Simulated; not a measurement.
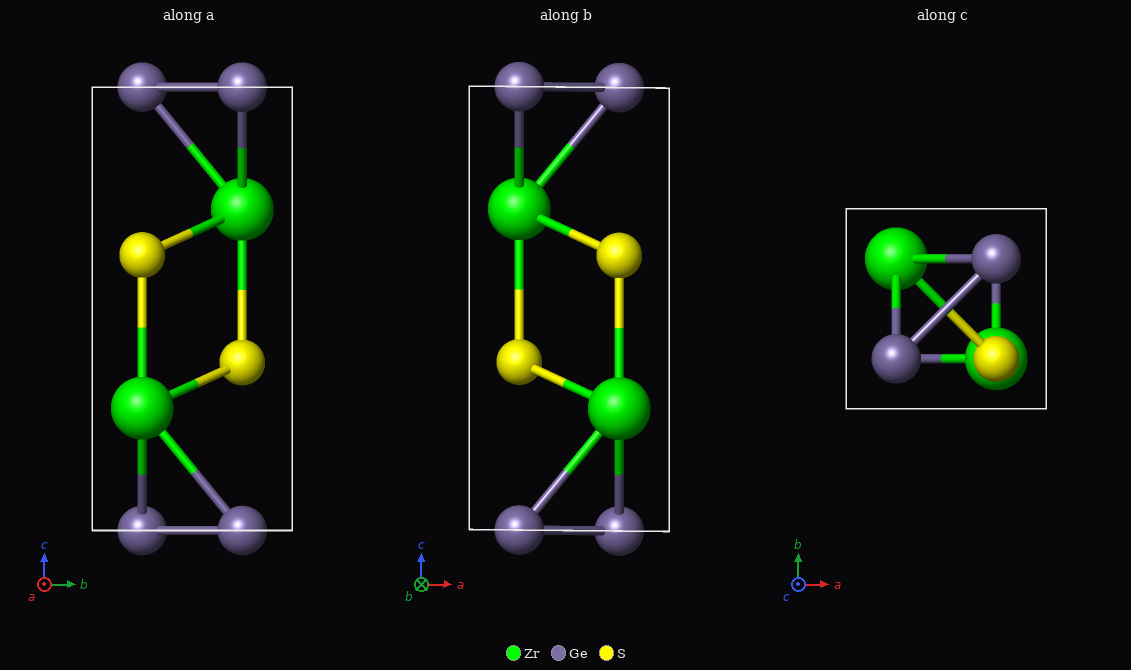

A ball-and-stick rendering, viewed along the a axis, along the b axis and along the c axis. The conventional unit cell is outlined; an atom on or near a face, edge or corner is repeated at each equivalent position.

Lattice parameters: a = 3.649 Å, b = 3.649 Å, c = 8.089 Å, α = 90.00°, β = 90.57°, γ = 90.00°.

> Put the structure into a table of Wyckoff sites, with free fractional coordinates to two decimals.

Space group P2_1/m (No. 11).
```csv
atom,site,x,y,z
Zr,2e,0.25,0.75,0.72
Ge,2e,0.75,0.75,0.00
S,2e,0.25,0.75,0.38
```

The cell started as a structure type known for this compound. The cell was then strained or its atoms displaced on purpose. It was run through an electronic-structure code as a DFT input.

Cost: the PBE single point behind this (6 atoms in its input) took 6 s on 4 threads of Arm Neoverse V1, with a peak memory of 0.62 GiB. The host was shared, so the time is rough. The program was a development build.
